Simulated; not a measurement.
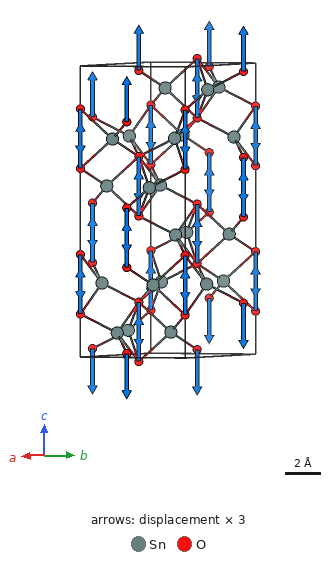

A relaxation of crystalline Sn3O2 (built on the corundum_167 type) (coarse preliminary run). The starting structure is drawn; blue arrows show the displacements (the part carried along by the change of the cell is left out), magnified 3 times.

Style: ball-and-stick. Shown: the conventional cell (3 times the calculation's cell), from a free direction. Lengths and directions refer to the drawn axes.

Case: anti-corundum type (R-3c, No. 167).

Level of theory: DFT PBE, scalar-relativistic, plane waves, PAW.

Input
```yaml
crystal:
  lattice:
    - [3.100012187, 1.7897928706, 5.6424877111]
    - [-3.100012187, 1.7897928706, 5.6424877111]
    - [0.0, -3.5795857414, 5.6424877111]
  atoms:
    - { symbol: Sn, position: [0.05625, 0.44375, 0.75] }
    - { symbol: Sn, position: [0.75, 0.05625, 0.44375] }
    - { symbol: Sn, position: [0.44375, 0.75, 0.05625] }
    - { symbol: Sn, position: [0.94375, 0.55625, 0.25] }
    - { symbol: Sn, position: [0.25, 0.94375, 0.55625] }
    - { symbol: Sn, position: [0.55625, 0.25, 0.94375] }
    - { symbol: O, position: [0.85218, 0.85218, 0.85218] }
    - { symbol: O, position: [0.64782, 0.64782, 0.64782] }
    - { symbol: O, position: [0.14782, 0.14782, 0.14782] }
    - { symbol: O, position: [0.35218, 0.35218, 0.35218] }
basis:
  ecutwfc: 420
kpoints:
  mp_grid: { grid: [3, 3, 3] }
hamiltonian:
  xc: pbe
scf:
  occupations: { method: gaussian, width: 0.1 }
  lower_state_search: "off"
output:
  forces: true
  stress: true
  eigenvalues: true
relax:
  adjacent_minimum: "off"
  f_tol: 0.04
  max_steps: 70
  cell: { stress_tol: 0.4 }
```

Command:
```bash
dft run input.yaml --threads 1 --pin off --max-ram 2560MiB --backend cpu --events-out ev --progress --plain --runs-dir out
```

> What did the optimiser do to the structure, and how much energy did it gain?

After 14 accepted moves (18 points after the start) the energy has fallen by 1.977 eV per cell of the calculation. The largest force component goes from 0.8 to 0.015 eV/Å. Pressure: 4.75 GPa at the start and 0.04 GPa at the end. The line search rejected the trial step at point 14 of the run, counted from 0. At 3 points the geometry stayed and the basis and grid were re-selected for the new cell (energy shift of 0.198 eV per cell of the calculation at most each time). The largest moves relative to the cell, 0.89 Å, are those of O7, O8, O9 and O10. O8 goes along +c. By element the largest moves are O 0.89 Å, Sn 0.15 Å. Cell: a = b 6.200 → 5.626 Å (−9.3 %), c 16.927 → 21.458 Å (+26.8 %). Volume +4.4 %. Near-neighbour distances that change, for instance: Sn1–O10 2.416 → 2.952 Å, Sn1–O7 2.568 → 2.278 Å. Bond angles that change, for instance: O9–Sn4–O10 84.7° → 69.5°, Sn4–O9–Sn5 79.6° → 90.7°. The space group stays R-3c (No. 167).

Time and hardware: the PBE cell relaxation behind this (10 atoms in its input) needed 1.7 min (wall time) on one thread of Intel Xeon Platinum 8375C (Ice Lake), with a peak memory of 0.56 GiB. The host was shared, and the program was a development build.
